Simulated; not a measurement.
**Run report: WS₂, band-structure calculation**

WS₂ (6 atoms in the cell), computed with DFT, r2SCAN, plane waves, PAW, no spin polarisation.

The structure was built on a prototype by a generator. The geometry comes from this level: r2scan-rvv10 (a point of a series of strains). It belongs to a series of runs on one base structure; here: hydrostatic strain -2.0%. Figures and captions count atoms from 1; the log counts them from 0 in places.

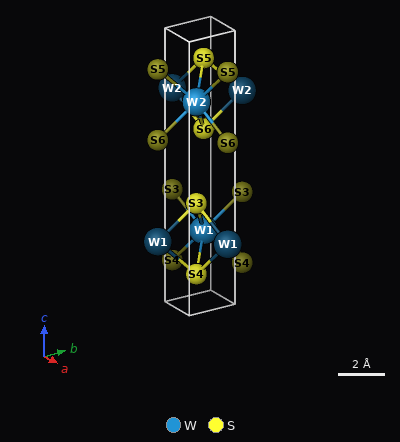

Figure 1. The structure as given in the input (ball-and-stick view of the cell of the calculation, seen slightly off an axis; neighbours outside the cell are drawn fainter; atoms are numbered from 1 in the order of the input). An atom can appear more than once, as a periodic image.

### Results in brief

- outcome: converged
- space group (tolerance 0.01 Å): P6₃/mmc (194)
- electrons treated: 52
- free energy: −24423.1153 eV
- Fermi energy: 12.196 eV
- gap on the k-point mesh: 1.06 eV
- pressure: 6.83 GPa
- largest force (length of the vector): 0.054 eV/Å
- hardware: 2 threads of AMD EPYC (Zen 3), 1656 GiB of memory available, shared host
- wall time: 6.8 s (CPU time 13 s)
- peak memory: 0.78 GiB

### Notes

Spin–orbit coupling is left out, which matters for W.

### Input
```yaml
crystal:
  lattice:
    - [3.1065473675, 0.0, 0.0]
    - [-1.5532736837, 2.6903489383, 0.0]
    - [0.0, 0.0, 12.2412491414]
  atoms:
    - { symbol: W, position: [0.3333333333, 0.6666666667, 0.25] }
    - { symbol: W, position: [0.6666666667, 0.3333333333, 0.75] }
    - { symbol: S, position: [0.6666666667, 0.3333333333, 0.3791820562] }
    - { symbol: S, position: [0.6666666667, 0.3333333333, 0.1208179438] }
    - { symbol: S, position: [0.3333333333, 0.6666666667, 0.8791820562] }
    - { symbol: S, position: [0.3333333333, 0.6666666667, 0.6208179438] }
kpoints:
  mp_grid: { grid: [12, 12, 2] }
  band_path:
    path:
      - [0.0, 0.0, 0.0]
      - [0.5, 0.0, 0.0]
      - [0.3333333333, 0.3333333333, 0.0]
      - [0.0, 0.0, 0.5]
      - [0.5, 0.0, 0.5]
      - [0.3333333333, 0.3333333333, 0.5]
      - [-0.177083, 0.351562, 0.0]
    npoints: 1
hamiltonian:
  xc: r2scan
scf:
  occupations: { method: fixed }
  n_extra_bands: 5
output:
  forces: true
  stress: true
  eigenvalues: true
  write_density: true
  write_potential: true
  elf: true
  volumetric_format: npy
```

Run as:
```bash
dft run input.yaml --threads 2 --pin off --max-ram 29491MiB --backend cpu --events-out ev --progress --plain --runs-dir out
```

### Output
```
scf.n_extra_bands = 5 over 26 filled bands (N_el = 52.0): the run solves 31 bands
Engine: dft, x86_64-unknown-linux-gnu
Pseudopotentials: kind: paw
Pseudopotential: W, paw, valence charge 14, recommended cutoff 500 eV (meta_gga), W.paw
Pseudopotential: S, paw, valence charge 6, recommended cutoff 500 eV (meta_gga), S.paw
Functional definition: r2SCAN
  parameter k0 = 0.174
  parameter k1 = 0.065
  parameter a1 = 4.9479
  exchange = r2scan_x(k0 = k0, k1 = k1, a1 = a1)
  correlation = r2scan_c
Crystal: 6 atoms, lattice volume = 102.309 Å³
Basis set: ecut = 500 eV, 2589 PW (Γ), exchange–correlation on 96×96×360 points (64 copies of the dense FFT grid, shifted against one another)
Bands: 31, of which v1, the nominal top of the filled ones, is band 26 counted from 1 (25 counted from 0)
Symmetry: 24 space group operations
Space group: P63/mmc (ITA 194), of the structure as read, at distance tolerance 4.7e-5 Å
k-points: 38 of 288
Non-local potential: W, projectors of the file, l = 0: 3, l = 1: 2, l = 2: 2, l = 3: 1
Non-local potential: S, projectors of the file, l = 0: 2, l = 1: 2, l = 2: 2
PAW form: soft (Blöchl's): semilocal exchange-correlation on the pseudo side does not see the compensation charge
PAW frozen core: W, regenerated for the run's functional (the file was generated under x = pbe(κ = 0.804, μ = 0.2195149727645171), c = pbe(β = 0.06672455060314922))
PAW frozen core: S, regenerated for the run's functional (the file was generated under x = pbe(κ = 0.804, μ = 0.2195149727645171), c = pbe(β = 0.06672455060314922))
PAW one-centre angular grid: W, 590 points (default); XC on 160 Gauss nodes
PAW one-centre angular grid: S, 302 points (default); XC on 160 Gauss nodes
Initial density: superposition of atomic densities (neutral atoms: chi_scale 0, normalization atom), corrected by the library's trained network
Initial wavefunctions: pseudopotential atomic-orbital guess
Functional: x = r2scan, c = r2scan; τ floored in thin density (d = 2e-4 eV/Å³)
SCF iter   1: F=—  HF=-24422.952070 eV  |F-HF|=—  |Δ(HF+E_count)|=         —  Δρ=8.40e-3  dr2=4.56e-2  dr2_τ=1.83e-1  ethr=1.77e-3  ⟨swp⟩=5.0  Hψ=4859  notcnv=0  defer=79
preconditioner: auto → Resta (q_TF=auto, 2.437 Å⁻¹)  ε∞=7.1  [insulator: Δε(μ)=1.049 eV  Ē_g=8.907 eV  n_scr=26 (ndim 8)  ℏωp=22.0 eV  f_vac=0.009  ε∞_Penn≈7.1]
SCF iter   2: F=—  HF=-24423.106333 eV  |F-HF|=—  |Δ(HF+E_count)|=   1.54e-1  Δρ=5.03e-3  dr2=1.70e-2  dr2_τ=2.02e-3  ethr=8.76e-5  ⟨swp⟩=2.1  Hψ=2255  notcnv=0  defer=107
SCF iter   3: F=—  HF=-24423.111746 eV  |F-HF|=—  |Δ(HF+E_count)|=   5.41e-3  Δρ=2.78e-3  dr2=3.77e-3  dr2_τ=3.73e-4  ethr=3.27e-5  ⟨swp⟩=2.2  Hψ=1605  notcnv=0  defer=111
SCF iter   4: F=—  HF=-24423.115246 eV  |F-HF|=—  |Δ(HF+E_count)|=   3.50e-3  Δρ=3.99e-4  dr2=1.62e-4  dr2_τ=6.45e-6  ethr=7.25e-6  ⟨swp⟩=2.3  Hψ=1933  notcnv=0  defer=112
SCF iter   5: F=—  HF=-24423.115307 eV  |F-HF|=—  |Δ(HF+E_count)|=   6.07e-5  Δρ=7.05e-5  dr2=8.31e-6  dr2_τ=2.20e-7  ethr=3.12e-7  ⟨swp⟩=2.2  Hψ=1963  notcnv=0  defer=100
SCF iter   6: F=—  HF=-24423.115310 eV  |F-HF|=—  |Δ(HF+E_count)|=   3.76e-6  Δρ=1.39e-5  dr2=3.85e-7  dr2_τ=1.86e-8  ethr=1.60e-8  ⟨swp⟩=2.0  Hψ=1866  notcnv=0  defer=35
SCF iter   7: F=-24423.115310 eV  HF=-24423.115310 eV  |F-HF|=3.96e-9  |Δ(HF+E_count)|=   9.11e-8  Δρ=2.65e-6  dr2=5.98e-9  dr2_τ=4.39e-10  ethr=1.92e-10  ⟨swp⟩=15.9  Hψ=10511  notcnv=0
SCF 1 converged in 7 iterations: F = -24423.115310 eV  dr2 = 5.98e-9
  greatest PAW one-centre occupation: 0.999 electrons in one spin orbital (limit 2), on the W atom at site 1 (counted from 0), in its partial waves of l = 0
NSCF: frozen V_eff on 7 k-points
SCF converged after 7 iterations
Free energy (F): -24423.115310 eV
Harris-Foulkes:  -24423.115310 eV  (|F-HF|=3.96e-9)
Internal energy: -24423.115310 eV  (E = F + TS)
E sigma→0 (E₀):  -24423.115310 eV
Fermi energy:    12.195609 eV
--- Per-component energies (eV) ---
  E_band       = -380.833895
  E_kinetic    = 1339.988748
  E_local      = -3407.324804  (includes V_loc(G=0)·N_el)
  E_nonlocal   = 115.878002
  E_hartree    = 1358.600174
  E_xc         = -869.317014
  E_vxc        = -903.597753  (∫ρ·V_xc dr)
  E_paw        = -19624.741052  (= ΣΔE_a)
  E_vpaw       = -287.526617  (= ΣTr[D̂ρ^β])
  E_aug_tail   = -0.000094  (compensation charges beyond the density's cutoff)
  E_vtau       = 44.545922  (kinetic-family band-sum trace: ∫τ·v_τ [+ j·A + Jᵃ·Aᵃ] dr)
  E_ewald      = -3334.584307
  E_core_change = -1.614965  (= ΣΔE_core)
  E_smearing   = -0.000000  (= −TS)
  E_closure    = 0.000000  (closes the sum)
  Σ components = -24423.115310   (vs F -24423.115310, Δ=0.00e0)
--- Forces (eV/Å), atoms counted from 1 ---
  atom   1  W     -0.00000000     0.00000000     0.00000000
  atom   2  W      0.00000000    -0.00000000     0.00000000
  atom   3  S      0.00000000    -0.00000000    -0.05438783
  atom   4  S      0.00000000    -0.00000000     0.05438783
  atom   5  S     -0.00000000     0.00000000    -0.05438783
  atom   6  S     -0.00000000     0.00000000     0.05438783
  max |Σ_I F_I| component: 6.94e-18 eV/Å
--- Stress (GPa, compression-positive) ---
        8.700942      -0.000000       0.000000
       -0.000000       8.700942       0.000000
        0.000000       0.000000       3.099453
  P = ⅓ Tr σ = 6.8338 GPa (68.338 kbar)
--- Band table (eV; the first three rows and the last of 38) ---
  k-point 0: bands = ["-64.1849", "-64.1849", "-27.8830", "-27.8829", "-27.6353", "-27.6353", "-27.6353", "-27.6353", "-4.3154", "-4.0423", "-2.7084", "-2.1968", "4.0679", "5.2527", "7.9860", "8.6616", "8.6616", "8.6780", "8.6780", "9.9815", "9.9815", "10.0435", "10.0435", "10.5616", "10.7735", "12.1956", "14.8226", "14.8226", "14.8495", "14.8495", "14.8640"]
  k-point 1: bands = ["-64.1849", "-64.1849", "-27.8830", "-27.8830", "-27.6353", "-27.6353", "-27.6353", "-27.6353", "-4.1958", "-4.1958", "-2.4406", "-2.4406", "4.5753", "4.5753", "8.6697", "8.6697", "8.6697", "8.6697", "9.0259", "9.0259", "10.0124", "10.0124", "10.0124", "10.0124", "11.8244", "11.8244", "14.8302", "14.8302", "14.8302", "14.8302", "14.9568"]
  k-point 2: bands = ["-64.1832", "-64.1832", "-27.8771", "-27.8770", "-27.6668", "-27.6668", "-27.6425", "-27.6425", "-4.1849", "-3.9114", "-2.6509", "-2.1543", "4.2239", "5.4091", "7.8191", "8.3297", "8.3570", "8.7848", "8.8085", "9.4265", "9.7739", "9.8419", "10.0074", "10.7894", "10.8005", "11.9699", "14.6424", "14.6934", "14.7402", "14.7663", "14.8199"]
  k-point 37: bands = ["-64.1551", "-64.1551", "-27.9741", "-27.9741", "-27.9324", "-27.9324", "-27.7834", "-27.7834", "-1.3496", "-1.3496", "-1.3347", "-1.3347", "5.3116", "5.3116", "5.7560", "5.7560", "6.7271", "6.7271", "7.1944", "7.1944", "8.2187", "8.2187", "8.8453", "8.8453", "11.5547", "11.5547", "13.8624", "13.8624", "14.9060", "14.9060", "15.9756"]
```

### File bands.tsv
```
# k_distance	band_0	band_1	band_2	band_3	band_4	band_5	band_6	band_7	band_8	band_9	band_10	band_11	band_12	band_13	band_14	band_15	band_16	band_17	band_18	band_19	band_20	band_21	band_22	band_23	band_24	band_25	band_26	band_27	band_28	band_29	band_30
# fermi_ev = 12.195609
# lock_threshold_ev = 1e-6
# [0, 0, 0] at k_distance = 0.000000
# [0.5, 0, 0] at k_distance = 1.167727
# [0.3333333333, 0.3333333333, 0] at k_distance = 1.841914
# [0, 0, 0.5] at k_distance = 3.214495
# [0.5, 0, 0.5] at k_distance = 4.382222
# [0.3333333333, 0.3333333333, 0.5] at k_distance = 5.056409
# [-0.177083, 0.351562, 0] at k_distance = 6.255543
# levels_relative_to = fermi_ev
# free_energy_ev = -24423.115310
# largest_residual_norms_ev = 8.183e-4 9.291e-4 2.080e-4 2.371e-4 2.325e-4 2.486e-4 2.319e-4 2.455e-4 6.379e-4 8.089e-4 1.245e-3 1.323e-3 1.502e-3 7.829e-4 1.629e-3 1.118e-3 1.146e-3 1.507e-3 9.229e-4 8.907e-4 1.445e-3 9.093e-4 1.251e-3 1.318e-3 1.479e-3 1.913e-3 1.628e-3 1.341e-3 1.522e-3 1.886e-3 1.726e-3
0.000000	-76.380544	-76.380540	-40.078590	-40.078512	-39.830891	-39.830891	-39.830865	-39.830865	-16.511056	-16.237913	-14.904041	-14.392412	-8.127732	-6.942882	-4.209628	-3.534022	-3.534022	-3.517584	-3.517584	-2.214150	-2.214150	-2.152068	-2.152068	-1.634029	-1.422070	0.000000	2.627002	2.627002	2.653928	2.653928	2.668365
1.167727	-76.354027	-76.354025	-40.286223	-40.286209	-39.990089	-39.990082	-39.937638	-39.937621	-13.973854	-13.845257	-13.804481	-13.695354	-7.799275	-7.469833	-6.448678	-6.179495	-5.799439	-5.029009	-4.249115	-4.151123	-3.214882	-2.996940	-1.958174	-1.784848	-1.718367	-1.607163	2.735742	2.785206	2.867795	3.277273	3.509683
1.841914	-76.350702	-76.350702	-40.169736	-40.169736	-40.128033	-40.128030	-39.979061	-39.979061	-13.545057	-13.545057	-13.530403	-13.530403	-6.968178	-6.782240	-6.459670	-6.459670	-5.619787	-5.333768	-4.727480	-4.727480	-4.427826	-4.427826	-3.136625	-3.136625	-0.747895	-0.502873	1.666808	1.666808	2.114423	3.484227	3.666898
3.214495	-76.380544	-76.380544	-40.078572	-40.078572	-39.830882	-39.830882	-39.830882	-39.830882	-16.391456	-16.391456	-14.636194	-14.636194	-7.620349	-7.620349	-3.525951	-3.525951	-3.525951	-3.525951	-3.169662	-3.169662	-2.183179	-2.183179	-2.183179	-2.183179	-0.371191	-0.371191	2.634611	2.634611	2.634611	2.634611	2.761172
4.382222	-76.354025	-76.354025	-40.286207	-40.286207	-39.990089	-39.990089	-39.937619	-39.937619	-13.929738	-13.929738	-13.729715	-13.729715	-7.646051	-7.646051	-6.382350	-6.382350	-5.328897	-5.328897	-4.201974	-4.201974	-3.130662	-3.130662	-1.838133	-1.838133	-1.681563	-1.681563	2.756781	2.756781	3.099193	3.099193	3.834742
5.056409	-76.350703	-76.350703	-40.169750	-40.169750	-40.128042	-40.128042	-39.979049	-39.979049	-13.545198	-13.545198	-13.530280	-13.530280	-6.883980	-6.883980	-6.439572	-6.439572	-5.468483	-5.468483	-5.001208	-5.001208	-3.976938	-3.976938	-3.350270	-3.350270	-0.640957	-0.640957	1.666830	1.666830	2.710428	2.710428	3.779978
6.255543	-76.362683	-76.362680	-40.115349	-40.115332	-40.019112	-40.019086	-39.930034	-39.930028	-15.009837	-14.763106	-14.242217	-13.918829	-6.740633	-6.160821	-5.575756	-5.368020	-5.195960	-4.944896	-4.736330	-4.074549	-3.064277	-3.060799	-2.225636	-2.051847	-1.570598	-1.561449	1.052743	2.076693	2.454908	2.554150	2.927452
```

### File rho_z.tsv
```
# z_ang	rho[e/angstrom^3]
# format = dft-planar-average/11
# lattice	3.106547367	-0.000000000	0.000000000
# lattice	-1.553273684	2.690348938	0.000000000
# lattice	0.000000000	0.000000000	12.241249141
# sites	6
# site	74	0.000000000	1.793565959	3.060312285
# site	74	1.553273684	0.896782979	9.180936856
# site	16	1.553273684	0.896782979	4.641662020
# site	16	1.553273684	0.896782979	1.478962551
# site	16	0.000000000	1.793565959	10.762286591
# site	16	0.000000000	1.793565959	7.599587122
0.000000	5.621507e-2
0.136014	6.154899e-2
0.272028	7.823843e-2
0.408042	1.080886e-1
0.544056	1.534709e-1
0.680069	2.145575e-1
0.816083	2.852005e-1
0.952097	3.518710e-1
1.088111	4.006106e-1
1.224125	4.278576e-1
1.360139	4.441576e-1
1.496153	4.639009e-1
1.632167	4.914974e-1
1.768180	5.175632e-1
1.904194	5.298106e-1
2.040208	5.279876e-1
2.176222	5.356859e-1
2.312236	5.926947e-1
2.448250	7.238671e-1
2.584264	9.113249e-1
2.720278	1.095577e0
2.856291	1.219751e0
2.992305	1.272615e0
3.128319	1.272615e0
3.264333	1.219751e0
3.400347	1.095577e0
3.536361	9.113249e-1
3.672375	7.238671e-1
3.808389	5.926947e-1
3.944403	5.356859e-1
4.080416	5.279876e-1
4.216430	5.298106e-1
4.352444	5.175632e-1
4.488458	4.914974e-1
4.624472	4.639009e-1
4.760486	4.441576e-1
4.896500	4.278576e-1
5.032514	4.006106e-1
5.168527	3.518710e-1
5.304541	2.852005e-1
5.440555	2.145575e-1
5.576569	1.534709e-1
5.712583	1.080886e-1
5.848597	7.823843e-2
5.984611	6.154899e-2
6.120625	5.621507e-2
6.256638	6.154899e-2
6.392652	7.823843e-2
6.528666	1.080886e-1
6.664680	1.534709e-1
6.800694	2.145575e-1
6.936708	2.852005e-1
7.072722	3.518710e-1
7.208736	4.006106e-1
7.344749	4.278576e-1
7.480763	4.441576e-1
7.616777	4.639009e-1
7.752791	4.914974e-1
7.888805	5.175632e-1
8.024819	5.298106e-1
8.160833	5.279876e-1
8.296847	5.356859e-1
8.432861	5.926947e-1
8.568874	7.238671e-1
8.704888	9.113249e-1
8.840902	1.095577e0
8.976916	1.219751e0
9.112930	1.272615e0
9.248944	1.272615e0
9.384958	1.219751e0
9.520972	1.095577e0
9.656985	9.113249e-1
9.792999	7.238671e-1
9.929013	5.926947e-1
10.065027	5.356859e-1
10.201041	5.279876e-1
10.337055	5.298106e-1
10.473069	5.175632e-1
10.609083	4.914974e-1
10.745096	4.639009e-1
10.881110	4.441576e-1
11.017124	4.278576e-1
11.153138	4.006106e-1
11.289152	3.518710e-1
11.425166	2.852005e-1
11.561180	2.145575e-1
11.697194	1.534709e-1
11.833208	1.080886e-1
11.969221	7.823843e-2
12.105235	6.154899e-2
```

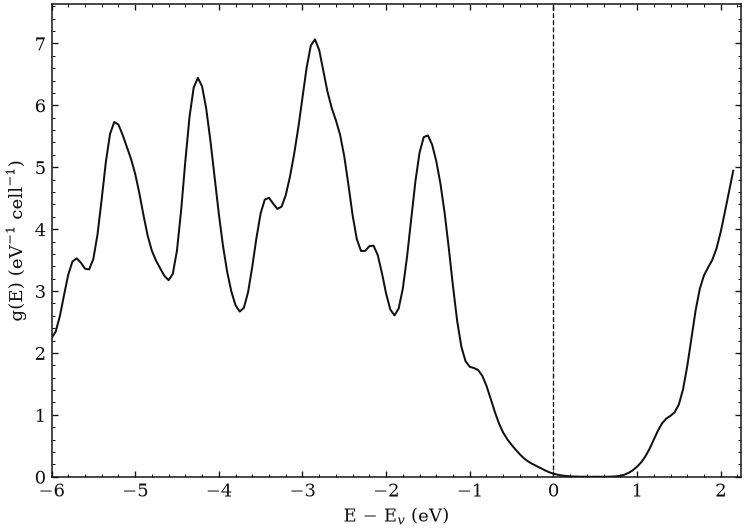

Figure 2. Density of states (the curve is built from the levels of the k mesh with Gaussians 0.3 eV wide, which also blur the band edges), with energies from the valence-band top. There is a gap of 1.06 eV on the k-point mesh. The curves stop near 2.2 eV above the Fermi level, where the computed bands end. Small ripples come from the finite k-point mesh.

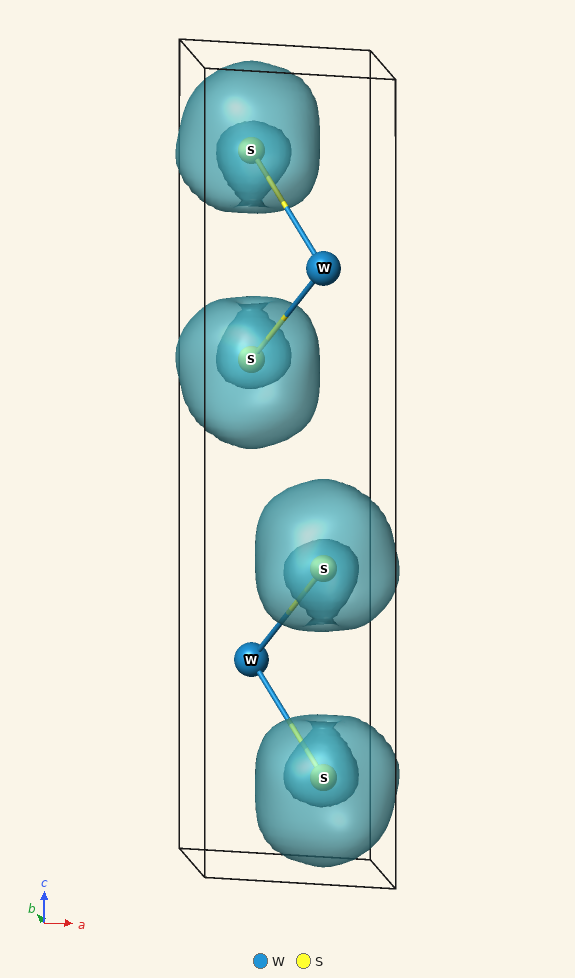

Figure 3. Isosurface of the ELF at 0.7 (cyan), seen at an oblique angle. Core shells and regions of very low density are left out. Sticks mark near contacts. The outline is the cell set on symmetry axes. Along the contacts the grid gives the following. W–S (2.39 Å): the ELF is about 0.50 at the midpoint. The plotted fields are those of the smooth pseudo-waves, so they aren't physical inside the PAW spheres.

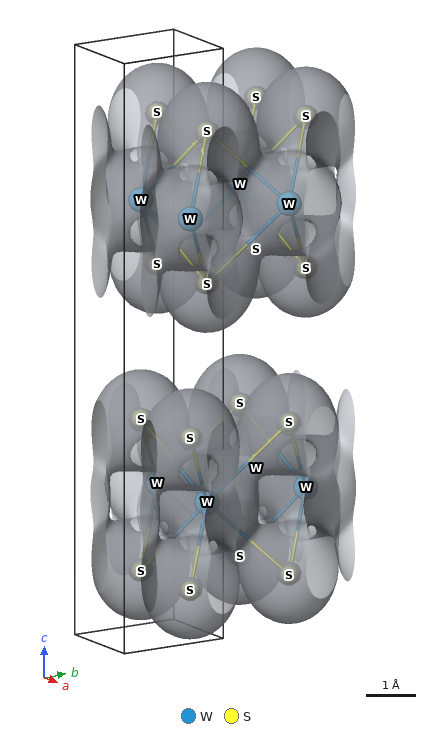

Figure 4. Isosurface of the valence electron density at 0.5 e/Å³ (grey), seen slightly off an axis. Sticks mark near contacts. The outline is the cell set on symmetry axes. At this value the density is joined into sheets; it holds about 70 % of the electrons treated as valence (semicore included). On the grid the lowest density along these lines, outside the cores, is 0.65 e/Å³ (W–S, 2.39 Å).
